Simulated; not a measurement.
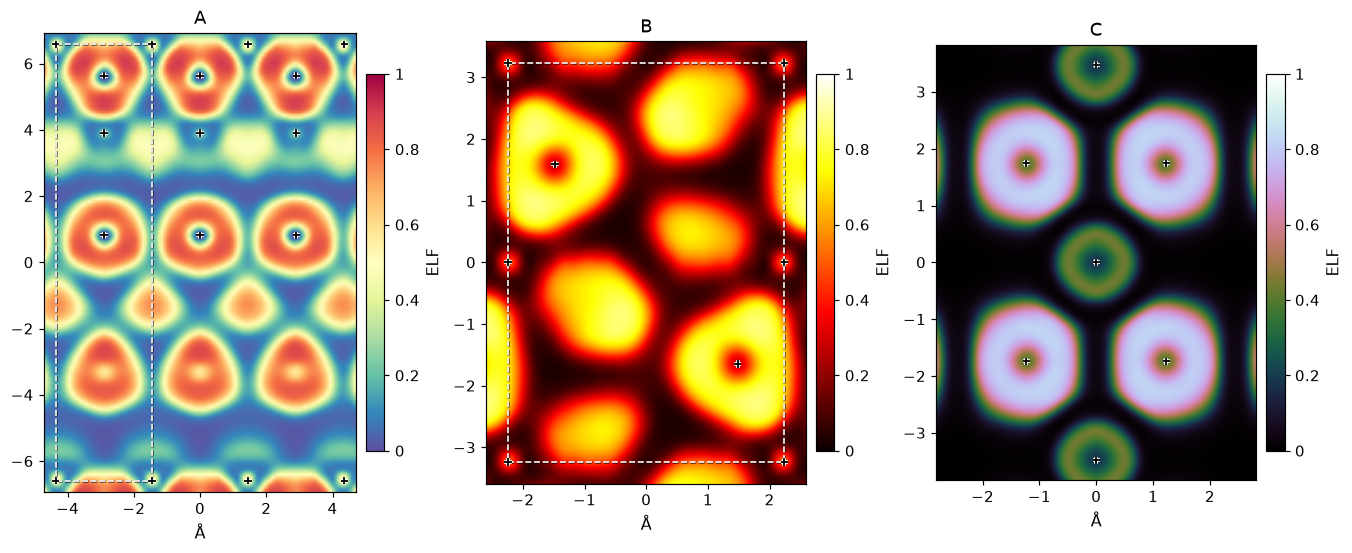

The ELF of 3 systems, each on a plane through atoms (crosses mark nuclei in the plane).

Method: DFT, r2SCAN, plane waves, PAW.

System 1: Si₃N₄, the (110) plane of the conventional cell. Space group P6₃/m; a cell that goes back to a database of computed crystals (as listed there, or changed since), not necessarily the ambient phase; started from the beta-nitride host prototype, which need not be the ambient phase.

```
Si N
1.0
     7.60566    0.00000    0.00000
    -3.80283    6.58670    0.00000
     0.00000    0.00000    2.90565
Si N
6 8
Direct
  0.23061 0.82457 0.75000
  0.40604 0.23061 0.25000
  0.82457 0.59396 0.25000
  0.17543 0.40604 0.75000
  0.59396 0.76939 0.75000
  0.76939 0.17543 0.25000
  0.33333 0.66667 0.75000
  0.66667 0.33333 0.25000
  0.96874 0.66968 0.75000
  0.29906 0.96874 0.25000
  0.66968 0.70094 0.25000
  0.33032 0.29906 0.75000
  0.03126 0.33032 0.25000
  0.70094 0.03126 0.75000
```

System 2: SiO₂, the (110) plane of the conventional cell. Space group Pbcn; a cell that goes back to a database of computed crystals (as listed there, or changed since), not necessarily the ambient phase; started from the polar orthorhombic host prototype, which need not be the ambient phase.

System 3: MgF₂, the (101) plane of the conventional cell. Space group Fm-3m; a cell that goes back to a database of computed crystals (as listed there, or changed since), not necessarily the ambient phase; started from the fluorite host prototype, which need not be the ambient phase.

```
Mg F
1.0
     4.92267    0.00000    0.00000
     0.00000    4.92267    0.00000
     0.00000    0.00000    4.92267
Mg F
4 8
Direct
  0.00000 0.00000 0.00000
  0.50000 0.50000 0.00000
  0.50000 0.00000 0.50000
  0.00000 0.50000 0.50000
  0.75000 0.25000 0.25000
  0.25000 0.75000 0.25000
  0.25000 0.25000 0.75000
  0.75000 0.75000 0.75000
  0.25000 0.25000 0.25000
  0.75000 0.75000 0.25000
  0.75000 0.25000 0.75000
  0.25000 0.75000 0.75000
```

**Which map belongs to which system?**

Panel A is system 1, Si₃N₄: the plane holds Si and N. Si–N (1.74 Å): the ELF peaks at about 0.90 between the atoms (a shared but strongly polarised pair). Panel B is system 2, SiO₂: the plane holds Si and O. Si–O (1.77 Å): the ELF peaks at about 0.85 between the atoms. Panel C is system 3, MgF₂: the plane holds Mg and F. Mg–F (2.13 Å): the ELF peaks at about 0.80 in the valence shell of F, 0.6 Å from its nucleus, and is about 0.20 at the midpoint; a closed-shell, largely ionic contact.

Wall times: r2SCAN single point (2 runs, 3 to 12 atoms), 1.5 to 4.7 s each on 2 threads, plus one NVIDIA H100 GPU for one of the runs; r2SCAN relaxation (14 atoms), 34 s on one NVIDIA H100 GPU, with 2 threads. They ran on 2 threads of AMD EPYC 7R13 (Zen 3), plus one NVIDIA H100 GPU for 2 of the runs. This isn't a like-for-like benchmark. The machines were shared, so the times are rough. The program was a development build.
